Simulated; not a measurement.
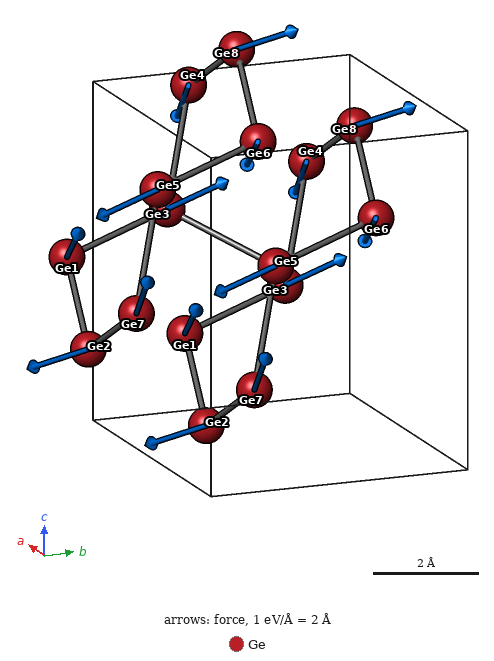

Starting geometry of solid Ge (a generated structure, set up in Cmce) (coarse preliminary run) with the computed forces as blue arrows. Style: ball-and-stick. Shown: the cell of the calculation, repeated 2 × 1 × 1 with one cell outlined, from a free direction.

Level of theory: DFT PBE, scalar-relativistic, plane waves, PAW.

The input:
```yaml
crystal:
  lattice:
    - [3.4077301, -3.87576579, 0.0]
    - [3.4077301, 3.87576579, 0.0]
    - [0.0, 0.0, 6.79763696]
  atoms:
    - { symbol: Ge, position: [0.3068769, 0.03930053, 0.40952003] }
    - { symbol: Ge, position: [0.46069947, 0.1931231, 0.09047997] }
    - { symbol: Ge, position: [0.03930053, 0.3068769, 0.59047997] }
    - { symbol: Ge, position: [0.1931231, 0.46069947, 0.90952003] }
    - { symbol: Ge, position: [0.96069947, 0.6931231, 0.40952003] }
    - { symbol: Ge, position: [0.6931231, 0.96069947, 0.59047997] }
    - { symbol: Ge, position: [0.8068769, 0.53930053, 0.09047997] }
    - { symbol: Ge, position: [0.53930053, 0.8068769, 0.90952003] }
basis:
  ecutwfc: 420
kpoints:
  mp_grid: { grid: [4, 4, 4] }
hamiltonian:
  xc: pbe
scf:
  occupations: { method: gaussian, width: 0.1 }
  lower_state_search: "off"
output:
  forces: true
  stress: true
  eigenvalues: true
relax:
  adjacent_minimum: "off"
  f_tol: 0.04
  max_steps: 70
  cell: { stress_tol: 0.4 }
```

Command:
```bash
dft run input.yaml --threads 1 --pin off --max-ram 2560MiB --backend cpu --events-out ev --progress --plain --runs-dir out
```

What follows when this structure is relaxed?

It isn't relaxed: the largest force vector, on Ge atoms, is 0.96 eV/Å. The atoms end up moving mostly along the starting forces (cosine between the two patterns 0.88). The largest moves relative to the cell, 0.043 Å, are those of 8 atoms (Ge1, Ge2, Ge3, Ge4 and others). Ge2 goes along [−3 −3 −1]. Cell: a = b 5.161 → 5.389 Å (+4.4 %), c 6.798 → 7.062 Å (+3.9 %), γ 97.4° → 98.4°. Volume +13.0 %. Some distances before and after: Ge1–Ge5 2.359 → 2.518 Å, Ge1–Ge3 2.411 → 2.512 Å, Ge1–Ge2 2.409 → 2.490 Å, Ge1–Ge6 2.420 → 2.488 Å. Among the angles between lasting bonds that change: Ge2–Ge1–Ge5 115.8° → 113.7°. The space group stays Cmce (No. 64). Over 3 accepted moves (4 points after the start) the energy falls by 89.0 meV per atom. Largest force component: 0.92 eV/Å at the start, 0.0029 eV/Å at the end. Pressure: 9.20 GPa at the start and 0.06 GPa at the end. The SCF was repeated once at an unchanged geometry on a basis and grid sized afresh for the cell, which shifted the energy by 0.8 meV per atom at most.

Run time: the PBE cell relaxation behind this (8 atoms in its input) took 95 s of wall time on one thread of Arm Neoverse V2, with a peak memory of 0.54 GiB. The host was shared, so the time is rough. The program was a development build.
